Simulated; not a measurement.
## Single-point calculation of RbLuSe₂

- system: RbLuSe₂ (4 atoms in the cell)
- method: DFT r2SCAN, scalar-relativistic, plane waves, PAW, no spin polarisation

Figures and captions count atoms from 1; the log counts them from 0 in places.

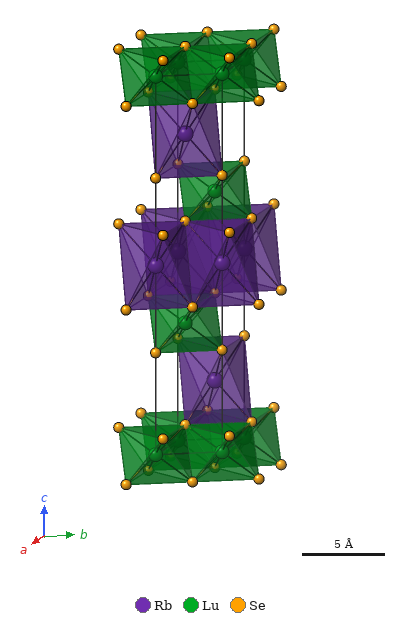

Figure 1. The structure (polyhedral view of the cell 3 times as large as that of the calculation, set on its symmetry axes, seen slightly off an axis; polyhedra are completed across the faces of the cell).

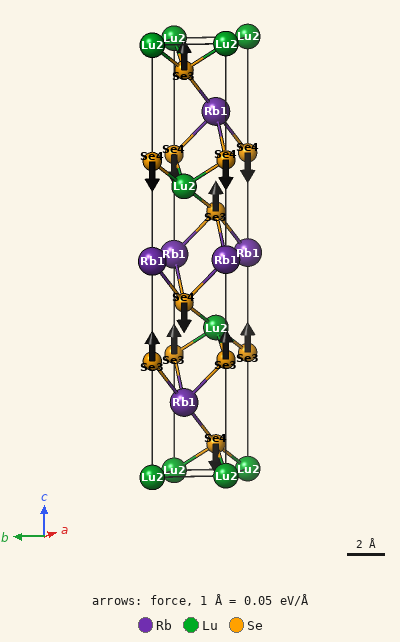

Figure 2. Forces on the atoms as black arrows (ball-and-stick view of the cell 3 times as large as that of the calculation, set on its symmetry axes, seen at an oblique angle; atoms are numbered from 1 in the order of the input). The largest act on Se3, Se4 (0.09 eV/Å). The geometry is not a stationary point of this energy.

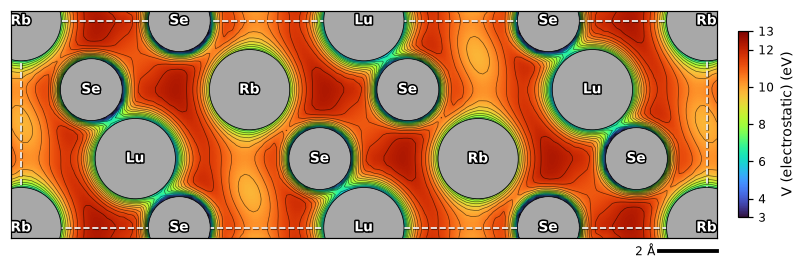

Figure 3. Electrostatic potential (local pseudopotential plus Hartree) felt by an electron on the (110) plane of the conventional cell. Grey discs, where drawn, cover atomic cores. The section cuts through Rb, Lu and Se sites. Outside the cores the potential energy rises away from the atoms and is highest about 2.4 Å from the nearest atoms; outside the discs it spans about 9 eV, and its zero is arbitrary. The plotted fields are those of the smooth pseudo-waves, so they aren't physical inside the PAW spheres.

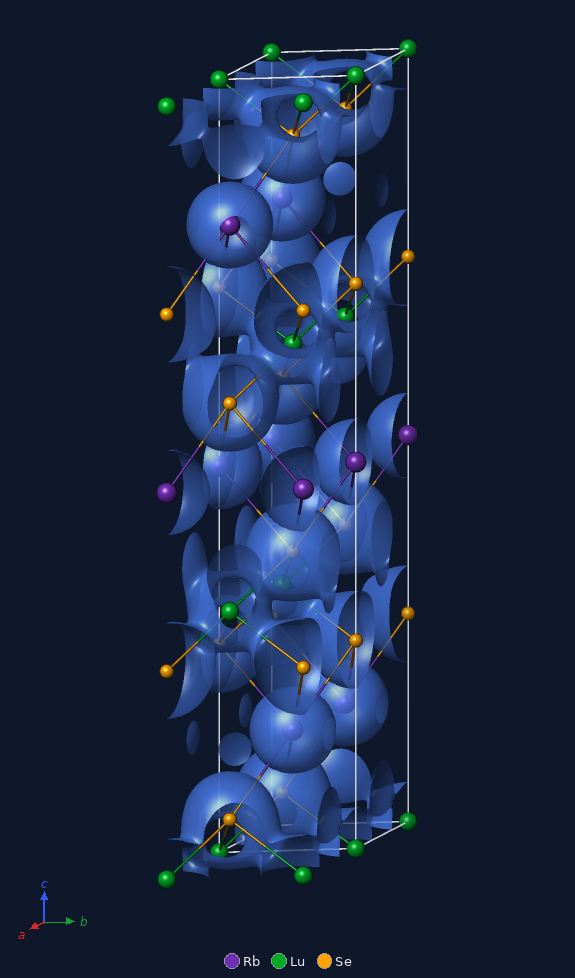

Figure 4. Isosurface of the valence electron density at 0.15 e/Å³ (blue), seen slightly off an axis. Sticks mark near contacts. The outline is the cell set on symmetry axes. At this value the density is joined into sheets; it holds about 95 % of the electrons treated as valence (semicore included). It is pinched off along the Rb–Se (3.44 Å) contacts. On the grid the lowest density along these lines, outside the cores, is 0.27 e/Å³ (Lu–Se, 2.86 Å) and 0.08 e/Å³ (Rb–Se, 3.44 Å).

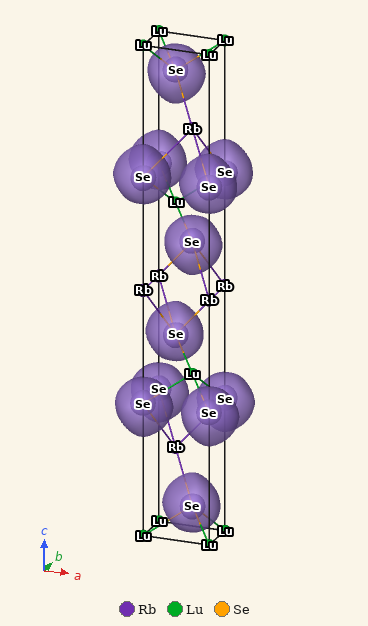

Figure 5. Isosurface of the ELF at 0.7 (purple), seen slightly off an axis. Core shells and regions of very low density are left out. Sticks mark near contacts. The outline is the cell set on symmetry axes. Profiles from the grid: Lu–Se (2.86 Å): the ELF is about 0.40 at the midpoint, which marks ionic bonding with no shared pair. Rb–Se (3.44 Å): the ELF peaks at about 0.80 in the valence shell of Se, 0.9 Å from its nucleus, and drops to about 0.05 between the two atoms (a largely ionic contact).

The input that produced these results follows, with the program's output.

The input:
```yaml
crystal:
  lattice:
    - [2.0844236761, 1.2034425705, 7.9764471708]
    - [-2.0844236761, 1.2034425705, 7.9764471708]
    - [0.0, -2.406885141, 7.9764471708]
  atoms:
    - { symbol: Rb, position: [0.5, 0.5, 0.5] }
    - { symbol: Lu, position: [0.0, 0.0, 0.0] }
    - { symbol: Se, position: [0.269151541, 0.269151541, 0.269151541] }
    - { symbol: Se, position: [0.730848459, 0.730848459, 0.730848459] }
basis:
  ecutwfc: 500
  ecutrho_ratio: 4
kpoints:
  mp_grid: { grid: [10, 10, 10] }
hamiltonian:
  xc: r2scan
scf:
  occupations: { method: gaussian, width: 0.05 }
output:
  forces: true
  stress: true
  eigenvalues: true
  populations: true
  hubbard: { sites: [{ species: Lu, l: f }] }
  write_density: true
  write_potential: true
  elf: true
  volumetric_format: npy
```

Command:
```bash
dft run input.yaml --threads 2 --pin off --max-ram 2662MiB --backend cpu --events-out ev --progress --plain --runs-dir out
```

Log:
```
basis.fft_grid_basis auto: the FFT boxes are laid along the combinations [[1, -1, 0], [0, 1, 0], [0, -1, 1]] of the cell's own vectors, 4.169, 8.332 and 4.169 Å long. The dense box has 32×64×32 points. Along the cell's own vectors, as sized, it would have 64×64×64, 4.00 times as many. Of the 12 symmetry operations that the crystal satisfies within crystal.symmetry.tolerance (time reversal apart; of a slab, those that keep its plane) the dense box along the cell's own vectors carries 12, and the one as laid loses 8 of those. basis.fft_grid_basis: typed keeps the cell's own vectors: state it where this run's energies or levels are differenced outside the engine with another run's, or held beside a run that keeps those vectors. Those combinations have planes normal to reciprocal vector 3, as the cell's own vectors have. Each planar average written beside output.write_density, output.write_potential has a row for each plane of the box: 32. The volumetric files lie along those combinations, not along the cell's own vectors: a cube or XSF file states them, and fields.json those of NumPy files.
Lu: projections on atomic orbitals take those of the free atom [Kr 4d10] 4f14 5s2 5p6 5d1 6s2, of charge +0.00 (hamiltonian.pseudopotentials.projection_atoms); the dataset's partial waves leave at most 5.1e-5 of an orbital's norm unspanned inside its sphere
Engine: dft, x86_64-unknown-linux-gnu
Pseudopotentials: kind: paw
Pseudopotential: Rb, paw, valence charge 9, recommended cutoff 500 eV (meta_gga), Rb.paw
Pseudopotential: Lu, paw, valence charge 25, recommended cutoff 500 eV (meta_gga), Lu.paw
Pseudopotential: Se, paw, valence charge 16, recommended cutoff 500 eV (meta_gga), Se.paw
Functional definition: r2SCAN
  parameter k0 = 0.174
  parameter k1 = 0.065
  parameter a1 = 4.9479
  exchange = r2scan_x(k0 = k0, k1 = k1, a1 = a1)
  correlation = r2scan_c
Crystal: 4 atoms, lattice volume = 120.053 Å³
Basis set: ecut = 500 eV, 3041 PW (Γ), FFT grids on a1−a2, a2, −a2+a3, exchange–correlation on 128×256×128 points (64 copies of the dense FFT grid, shifted against one another)
Bands: 40, of which v1, the nominal top of the filled ones, is band 33 counted from 1 (32 counted from 0)
Symmetry: 12 space group operations
Space group: R-3m (ITA 166), of the structure as read, at distance tolerance 4.9e-5 Å
k-points: 116 of 1000
Non-local potential: Rb, projectors of the file, l = 0: 3, l = 1: 2, l = 2: 2
Non-local potential: Lu, projectors of the file, l = 0: 3, l = 1: 2, l = 2: 2, l = 3: 3
Non-local potential: Se, projectors of the file, l = 0: 2, l = 1: 2, l = 2: 3, l = 3: 1
PAW form: soft (Blöchl's): semilocal exchange-correlation on the pseudo side does not see the compensation charge
PAW frozen core: Rb, regenerated for the run's functional (the file was generated under x = pbe(κ = 0.804, μ = 0.2195149727645171), c = pbe(β = 0.06672455060314922))
PAW frozen core: Lu, regenerated for the run's functional (the file was generated under x = pbe(κ = 0.804, μ = 0.2195149727645171), c = pbe(β = 0.06672455060314922))
PAW frozen core: Se, regenerated for the run's functional (the file was generated under x = pbe(κ = 0.804, μ = 0.2195149727645171), c = pbe(β = 0.06672455060314922))
PAW one-centre angular grid: Rb, 302 points (default); XC on 160 Gauss nodes
PAW one-centre angular grid: Lu, 974 points (default); XC on 160 Gauss nodes
PAW one-centre angular grid: Se, 590 points (default); XC on 160 Gauss nodes
Initial density: superposition of atomic densities (neutral atoms: chi_scale 0, normalization atom), corrected by the library's trained network
Initial wavefunctions: pseudopotential atomic-orbital guess
Functional: x = r2scan, c = r2scan; τ floored in thin density (d = 2e-4 eV/Å³)
SCF iter   1: F=—  HF=-28985.801219 eV  |F-HF|=—  |Δ(HF+E_count)|=         —  Δρ=5.51e-3  dr2=3.10e-2  dr2_τ=2.22e-2  ethr=1.77e-3  ⟨swp⟩=7.8  Hψ=20761  notcnv=0  defer=23
preconditioner: auto → Resta (q_TF=auto, 2.469 Å⁻¹)  ε∞=4.6  [insulator: Δε(μ)=2.462 eV  Ē_g=10.673 eV  σ=0.050 eV  W_gap=1.00  n_scr=30 (ndim 8)  ℏωp=20.3 eV  f_vac=0.103  D(μ)=0.00/eV (n_scr^D=0)  ε∞_Penn≈4.6]
SCF iter   2: F=—  HF=-28985.809967 eV  |F-HF|=—  |Δ(HF+E_count)|=   8.75e-3  Δρ=3.49e-3  dr2=1.27e-2  dr2_τ=2.55e-3  ethr=4.70e-5  ⟨swp⟩=4.0  Hψ=14703  notcnv=0  defer=267
SCF iter   3: F=—  HF=-28985.804350 eV  |F-HF|=—  |Δ(HF+E_count)|=   5.62e-3  Δρ=1.94e-3  dr2=3.82e-3  dr2_τ=2.28e-4  ethr=1.93e-5  ⟨swp⟩=3.0  Hψ=10409  notcnv=0  defer=267
SCF iter   4: F=—  HF=-28985.804395 eV  |F-HF|=—  |Δ(HF+E_count)|=   4.50e-5  Δρ=5.81e-4  dr2=3.45e-4  dr2_τ=2.45e-5  ethr=5.79e-6  ⟨swp⟩=2.0  Hψ=9401  notcnv=0  defer=266
SCF iter   5: F=—  HF=-28985.804422 eV  |F-HF|=—  |Δ(HF+E_count)|=   2.67e-5  Δρ=1.81e-4  dr2=2.62e-5  dr2_τ=1.28e-6  ethr=5.23e-7  ⟨swp⟩=2.0  Hψ=8200  notcnv=0  defer=266
SCF iter   6: F=—  HF=-28985.804573 eV  |F-HF|=—  |Δ(HF+E_count)|=   1.51e-4  Δρ=4.90e-5  dr2=3.53e-6  dr2_τ=1.55e-7  ethr=3.96e-8  ⟨swp⟩=2.0  Hψ=8202  notcnv=0  defer=266
SCF iter   7: F=—  HF=-28985.804574 eV  |F-HF|=—  |Δ(HF+E_count)|=   1.29e-6  Δρ=1.11e-5  dr2=1.55e-7  dr2_τ=9.73e-9  ethr=5.35e-9  ⟨swp⟩=2.2  Hψ=8217  notcnv=0  defer=266
SCF iter   8: F=-28985.804575 eV  HF=-28985.804575 eV  |F-HF|=2.47e-8  |Δ(HF+E_count)|=   1.09e-7  Δρ=3.40e-6  dr2=2.46e-8  dr2_τ=7.59e-10  ethr=1.52e-10  ⟨swp⟩=18.6  Hψ=48561  notcnv=0
SCF 1 converged in 8 iterations: F = -28985.804575 eV  dr2 = 2.46e-8
  Residual-converged pass: ⟨swp⟩=1.1  Hψ=5112  notcnv=0  max |occ|·‖R‖ = 7.1e-9 eV (tolerance 1.0e-8 eV)  dr2=2.46e-8  dr2_τ=7.59e-10  dr2_onsite=3.97e-8  max |Δocc| = 7.2e-261
  greatest PAW one-centre occupation: 1.000 electrons in one spin orbital (limit 2), on the Se atom at site 3 (counted from 0), in its partial waves of l = 2
SCF converged after 8 iterations
Free energy (F): -28985.804575 eV
Harris-Foulkes:  -28985.804575 eV  (|F-HF|=2.47e-8)
Internal energy: -28985.804575 eV  (E = F + TS)
E sigma→0 (E₀):  -28985.804575 eV
Fermi energy:    8.505809 eV
--- Per-component energies (eV) ---
  E_band       = -976.414788
  E_kinetic    = 850.486386
  E_local      = -15410.556413  (includes V_loc(G=0)·N_el)
  E_nonlocal   = -450.257489
  E_hartree    = 6957.135813
  E_xc         = -538.400985
  E_vxc        = -657.464410  (∫ρ·V_xc dr)
  E_paw        = -13866.649832  (= ΣΔE_a)
  E_vpaw       = 742.823474  (= ΣTr[D̂ρ^β])
  E_aug_tail   = -0.000408  (compensation charges beyond the density's cutoff)
  E_vtau       = 34.282207  (kinetic-family band-sum trace: ∫τ·v_τ [+ j·A + Jᵃ·Aᵃ] dr)
  E_ewald      = -6524.562702
  E_core_change = -2.998945  (= ΣΔE_core)
  E_smearing   = -0.000000  (= −TS)
  E_closure    = 0.000000  (closes the sum)
  Σ components = -28985.804575   (vs F -28985.804575, Δ=0.00e0)
--- Forces (eV/Å), atoms counted from 1 ---
  atom   1  Rb     0.00000000     0.00000000    -0.00000000
  atom   2  Lu    -0.00000000    -0.00000000     0.00000000
  atom   3  Se    -0.00000000    -0.00000000     0.08502432
  atom   4  Se     0.00000000     0.00000000    -0.08502432
  max |Σ_I F_I| component: 5.78e-19 eV/Å
--- Stress (GPa, compression-positive) ---
       -0.928747       0.000000      -0.000000
        0.000000      -0.928747      -0.000000
       -0.000000      -0.000000      -0.857574
  P = ⅓ Tr σ = -0.9050 GPa (-9.050 kbar)
--- Band table (eV; the first three rows and the last of 116) ---
  k-point 0: bands = ["-49.8723", "-39.3851", "-39.3851", "-39.3850", "-39.3850", "-39.3797", "-39.3797", "-39.3795", "-39.3795", "-39.3781", "-39.3780", "-19.9876", "-19.9153", "-19.8409", "-19.8409", "-5.1114", "-4.7221", "-3.4072", "-3.4072", "-3.0711", "3.0048", "3.0048", "3.0193", "3.0301", "3.0418", "3.0418", "3.0643", "4.0192", "5.6828", "5.6828", "6.9724", "7.3072", "7.3072", "10.4456", "10.9188", "11.0111", "11.0111", "12.7377", "12.9893", "12.9893"]
  k-point 1: bands = ["-49.8722", "-39.3851", "-39.3851", "-39.3850", "-39.3850", "-39.3797", "-39.3797", "-39.3795", "-39.3795", "-39.3781", "-39.3780", "-19.9843", "-19.9138", "-19.8477", "-19.8424", "-5.0642", "-4.6944", "-3.4412", "-3.4173", "-3.0983", "3.0049", "3.0069", "3.0208", "3.0310", "3.0383", "3.0415", "3.0613", "4.1287", "5.5287", "5.7075", "6.7935", "7.0003", "7.1692", "10.6986", "10.8641", "11.2212", "11.3738", "12.4379", "13.0324", "13.6233"]
  k-point 2: bands = ["-49.8719", "-39.3851", "-39.3850", "-39.3850", "-39.3849", "-39.3797", "-39.3797", "-39.3795", "-39.3794", "-39.3780", "-39.3780", "-19.9755", "-19.9097", "-19.8654", "-19.8462", "-4.9340", "-4.6315", "-3.5192", "-3.4436", "-3.1666", "3.0069", "3.0123", "3.0227", "3.0322", "3.0349", "3.0411", "3.0540", "4.3761", "5.2165", "5.7686", "5.9113", "6.8637", "6.9374", "10.5896", "11.1957", "11.6887", "12.0651", "12.5729", "13.1920", "13.3306"]
  k-point 115: bands = ["-49.8723", "-39.3851", "-39.3851", "-39.3850", "-39.3850", "-39.3797", "-39.3797", "-39.3795", "-39.3795", "-39.3781", "-39.3780", "-19.9893", "-19.9136", "-19.8409", "-19.8409", "-5.2964", "-4.3830", "-3.4073", "-3.4073", "-3.2583", "3.0045", "3.0045", "3.0086", "3.0301", "3.0417", "3.0417", "3.0643", "4.4300", "5.7224", "5.7224", "6.1630", "7.2162", "7.2162", "10.9403", "11.0594", "11.0594", "11.5610", "12.6009", "13.3367", "13.6063"]
--- Löwdin populations: 4 sites ---
  site symbol       q [e]
     0     Rb      8.2437
     1     Lu     24.2639
     2     Se     16.6814
     3     Se     16.6814
  spilling = 0.001965 (of n_electrons = 66.000000)
--- Occupation matrices: 1 shell (Löwdin-built; ε = 2.00e-2, provisional) ---
  Lu1 f_4F: site group D3d (-3m)
  Lu1 f_4F -      Tr n = 6.9983  λ = 1.000 1.000 1.000 1.000 1.000 1.000 1.000  [7× z3 0.14 (T1u 0.43) Eu(0.57)]
  Tr n, λ and their labels are of the run-group-symmetrised matrices; stabiliser: 24 of 24 elements of G0×{1,Θ} (closed), max defect 5.0e-15 at τ = 4.2e-3
```

File populations.tsv:
```
# site	symbol	l	j	q
# orbitals = lowdin
# n_electrons = 66.000000
# spilling = 0.001965
# projection_atom_Lu: [Kr 4d10] 4f14 5s2 5p6 5d1 6s2
0	Rb	0_4S	-	1.968861
0	Rb	0_5S	-	0.295693
0	Rb	1_4P	-	5.979111
1	Lu	0_5S	-	1.990904
1	Lu	0_6S	-	0.493345
1	Lu	1_5P	-	5.995045
1	Lu	2_5D	-	1.788006
1	Lu	3_4F	-	13.996581
2	Se	0_4S	-	1.737833
2	Se	1_4P	-	4.944354
2	Se	2_3D	-	9.999185
3	Se	0_4S	-	1.737833
3	Se	1_4P	-	4.944354
3	Se	2_3D	-	9.999185
```

Summary:

- outcome: converged
- space group (tolerance 0.01 Å): R-3m (166)
- electrons treated: 66
- free energy: −28985.8046 eV
- Fermi energy: 8.506 eV
- gap on the k-point mesh: 2.40 eV
- pressure: −0.91 GPa
- largest force (length of the vector): 0.085 eV/Å
- hardware: 2 threads of Intel Xeon (Granite Rapids), 32 GiB of memory available, shared host
- wall time: 20 s (CPU time 40 s)
- peak memory: 1.1 GiB
